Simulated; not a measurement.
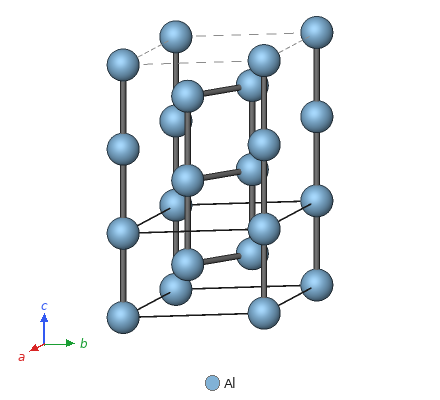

Al (P6/mmm, No. 191): the geometry relaxed with the program, DFT PBE, scalar-relativistic, plane waves, PAW; the starting structure was generated, so it need not be a known form of this composition.

```cif
data_structure
_symmetry_space_group_name_H-M 'P 1'
_symmetry_Int_Tables_number 1
_cell_length_a 4.6147
_cell_length_b 4.6147
_cell_length_c 2.7898
_cell_angle_alpha 90.000
_cell_angle_beta 90.000
_cell_angle_gamma 120.000
_cell_volume 51.45
loop_
_atom_site_label
_atom_site_type_symbol
_atom_site_fract_x
_atom_site_fract_y
_atom_site_fract_z
_atom_site_occupancy
Al1 Al 0.33333 0.66667 0.50000 1
Al2 Al 0.00000 0.00000 0.00000 1
Al3 Al 0.66667 0.33333 0.50000 1
```

### What will a HAADF-like image along [102] show? Simulation: incoherent imaging, intensity Z^1.7 per atom, probe width 0.68 Å, thin sample. The probe carries 25 % of its weight in a tail 2.5 times as wide. The display is stretched by a gamma of 0.8; percentages refer to the linear signal. Shot noise was added.

The columns repeat on a rectangular net of 1.78 × 4.00 Å (plane group p2mm). All columns are alike (Al). The shortest distance between visible columns is 1.33 Å in projection. Along the beam the structure repeats every 7.24 Å (by the cell; the image doesn't show it).

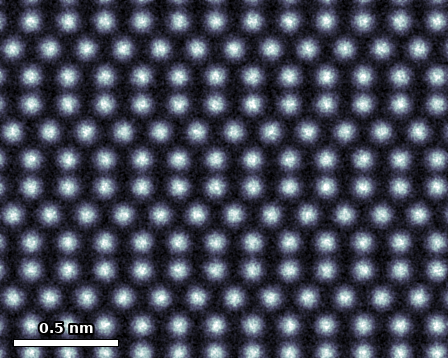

The simulated image.

Run time: the PBE cell relaxation behind this (3 atoms in its input) took 21 s on one thread (processor not recorded). The program was a development build.
